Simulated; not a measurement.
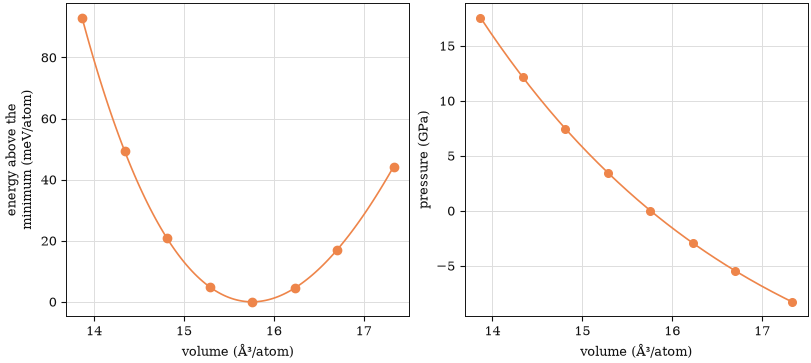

The plot gives the computed energy above the minimum and pressure against volume for TiAl₃, space group Pm-3m (No. 221) (cell built by us, not taken from a database).

The given structure:
```
CELL_PARAMETERS angstrom
3.97967 0.00000 0.00000
0.00000 3.97967 0.00000
0.00000 0.00000 3.97967
ATOMIC_POSITIONS crystal
Ti 0.00000 0.00000 0.00000
Al 0.50000 0.00000 0.50000
Al 0.00000 0.50000 0.50000
Al 0.50000 0.50000 0.00000
```

Method: third-order Birch-Murnaghan fit to density functional energies at scaled volumes of the given relaxed cell, shape and atoms relaxed at each volume (as far as symmetry leaves them free); energies count from the fitted minimum; plane waves with PAW datasets, Γ-centred k mesh. Level: PBE, no spin polarisation.

wave cutoff 420 eV; k mesh 12×12×12; occupations Gaussian; smearing width 0.1 eV.

**What equilibrium volume and bulk modulus follow from the curve?**

A third-order Birch–Murnaghan fit gives V0 = 15.76 Å³/atom, B0 = 106 GPa and B′ = 4.1.

**How does the pressure vary with volume?**

It falls from 17.57 GPa at volume 13.866 Å³/atom to −8.27 GPa at 17.333 Å³/atom, and changes sign near 15.76 Å³/atom.

Wall time of the runs with 4 atoms in the input, where recorded: PBE single point (7 runs), 1.8 to 2.7 s each; PBE cell relaxation, 6.5 s. They ran on one thread of AMD EPYC 9R45 (Zen 5). The times give a sense of scale, and aren't a controlled comparison. The hosts were shared with other jobs. The program was a development build.
